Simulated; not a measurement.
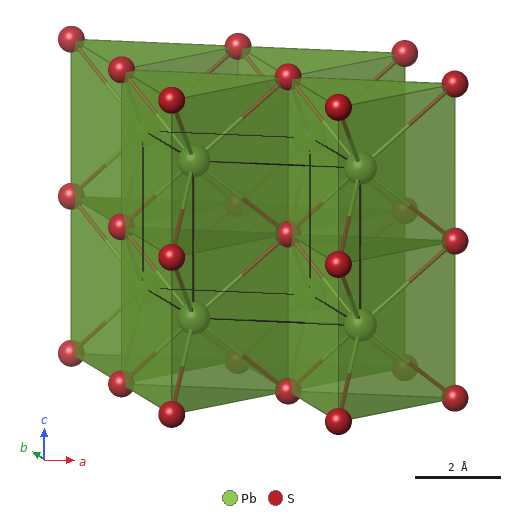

Drawn in the polyhedral manner and seen slightly off an axis. The frame is the conventional unit cell; atoms at its boundary are shown with their periodic copies. Some neighbours outside the box are added. Cell: a = 4.05 Å, b = 4.05 Å, c = 3.78 Å, α = 90.00°, β = 90.00°, γ = 120.00°.

The structure was taken from a structure type filled with these elements by a generator (whether the compound takes this form wasn't checked). Earlier steps of the study, as a rule a relaxation of our own, may have changed the cell and positions, so they can lie some per cent off the listed ones. A calculation with the program used it as input.

What can be read from this drawing?

Answer. It has the composition PbS. The lattice is primitive hexagonal and the space group P-6m2 (No. 187). Among the common structure types it is tungsten carbide (WC) type. Counting shared atoms by their share gives 1 Pb, 1 S, or 2 atoms. The polyhedra are PbS6 trigonal prisms; they share corners, edges and faces. Each Pb atom is coordinated by six S in a trigonal prismatic arrangement at about 3.0 Å. The S atoms are each bonded to six Pb in a trigonal prismatic arrangement at about 3.0 Å.

Results below were computed with DFT r2SCAN, scalar-relativistic, plane waves, PAW; the settings were cutoff 500 eV, a 10×10×10 sampling of the Brillouin zone, Gaussian smearing of 0.05 eV, no spin polarisation.

How large a gap does the method give, if there is one?

Answer. No gap: in this calculation bands cross the Fermi level.

List the Bader charges.

Answer. Pb +1.03 e; S -1.03 e.

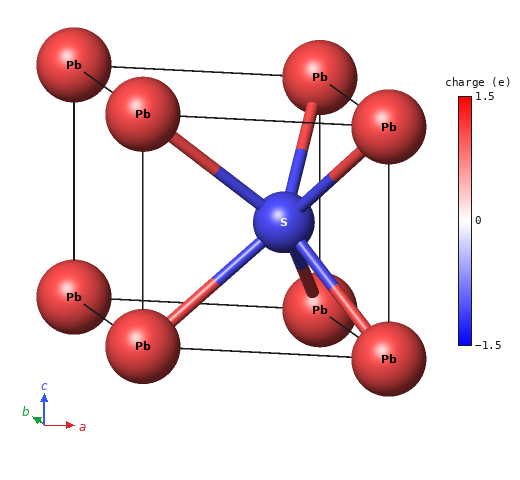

The atoms coloured by those charges. The run's cell of 2 atoms is drawn.

Is the structure relaxed at this level of theory?

Answer. Yes. All forces vanish to within 0.01 eV/Å. The pressure is -0.1 GPa, close to zero.

The r2SCAN single point behind this (2 atoms in its input) needed 32 s on 2 threads of Arm Neoverse V2, with a peak memory of 0.53 GiB. Command: `dft run input.yaml --threads 2 --pin off --max-ram 2662MiB --backend cpu --events-out ev --progress --plain --runs-dir out`. The host was shared, and the program was a development build.
